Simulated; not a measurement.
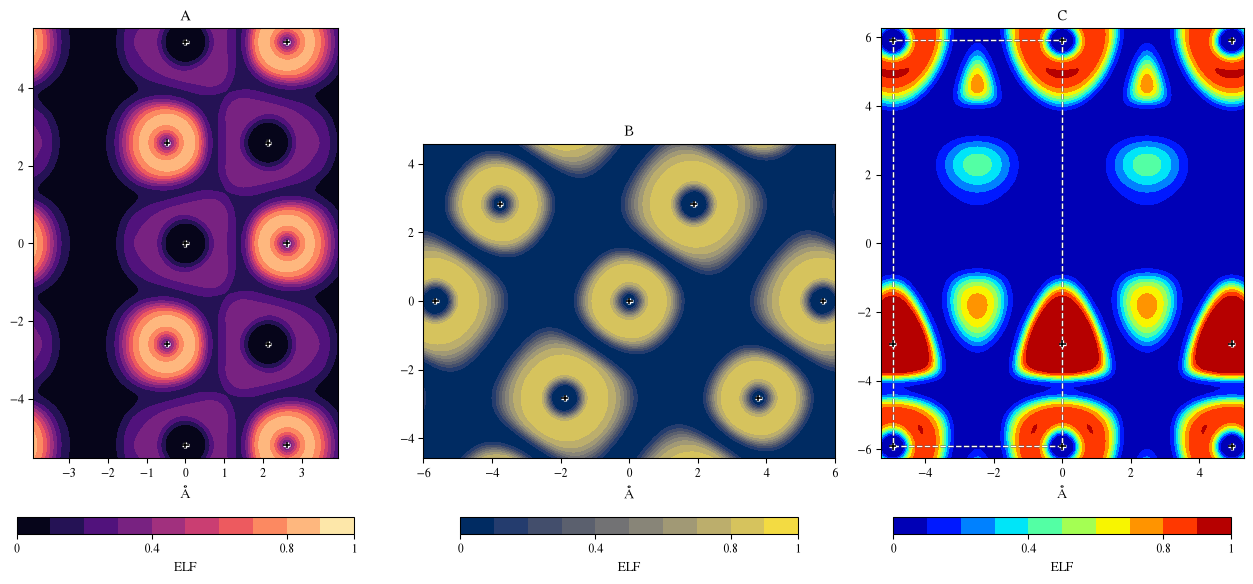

The ELF of 3 systems, each on a plane through atoms (crosses mark nuclei in the plane).

Level of theory: DFT, PBE, plane waves, PAW.

System 1: SnO, the (100) plane of the conventional cell. Space group Cmcm; started from the h-MgO (five-fold) prototype, which need not be the ambient phase; changed on purpose from its base cell (uniaxial x strain -1.3%); computed pressure about 4 GPa in this cell.

```
CELL_PARAMETERS angstrom
4.07104 0.00000 0.00000
0.00000 7.14557 0.00000
0.00000 0.00000 5.18540
ATOMIC_POSITIONS crystal
Sn 0.00000 0.35111 0.25000
Sn 0.50000 0.85111 0.25000
Sn 0.50000 0.14889 0.75000
Sn 0.00000 0.64889 0.75000
O 0.50000 0.21568 0.25000
O 0.00000 0.71568 0.25000
O 0.00000 0.28432 0.75000
O 0.50000 0.78432 0.75000
```

System 2: RbBr, the (110) plane of the conventional cell. Space group R-3m; started from the rocksalt prototype, which need not be the ambient phase; changed on purpose from its base cell (shear 111 strain -5.7%).

```yaml
crystal:
  lattice:
    - [3.46083, 0.00000, -3.46083]
    - [-3.46083, 3.46083, 0.00000]
    - [6.52573, 6.52573, 6.52573]
  atoms:
    - { symbol: Rb, position: [0.00000, 0.00000, 0.00000] }
    - { symbol: Rb, position: [0.66667, 0.33333, 0.33333] }
    - { symbol: Rb, position: [0.33333, 0.66667, 0.66667] }
    - { symbol: Br, position: [0.33333, 0.66667, 0.16667] }
    - { symbol: Br, position: [0.00000, 0.00000, 0.50000] }
    - { symbol: Br, position: [0.66667, 0.33333, 0.83333] }
```

System 3: CsH, the (100) plane of the conventional cell. Space group R3m; started from the zincblende prototype, which need not be the ambient phase; changed on purpose from its base cell (shear 111 strain -2.3%).

```xyz
6
Lattice="3.4952 0.0000 -3.4952 -3.4952 3.4952 0.0000 6.8303 6.8303 6.8303" Properties=species:S:1:pos:R:3 pbc="T T T"
Cs    3.4315    3.4315   -0.0637
Cs    3.3781    6.8733    3.3781
Cs    6.8199    6.8199    6.8199
H     1.7179    1.7179    1.7179
H     5.1598    5.1597    1.6646
H     5.1063    8.6015    5.1064
```

Match each panel to its system.

Answer. Panel A is system 1, SnO: the plane holds Sn and O. Sn–O (2.61 Å): the ELF is about 0.20 at the midpoint (no localised pair shows between them). Panel B is system 2, RbBr: the plane holds Rb and Br. Rb–Br (3.40 Å): the ELF is about 0.10 at the midpoint; an ionic contact with no shared pair. Panel C is system 3, CsH: the plane holds Cs and H. Cs–H (2.99 Å): the ELF climbs to about 1 towards the hydrogen.

Time and hardware: 3 timed runs behind this (PBE single point; inputs of 2 to 4 atoms) took 2.2 to 15 s of wall time each, on 4 threads (processor not recorded). Launch command: `dft run input.yaml --threads 4 --pin off --max-ram 3686MiB --backend cpu --events-out ev --progress --plain --runs-dir out`. The program was a development build.
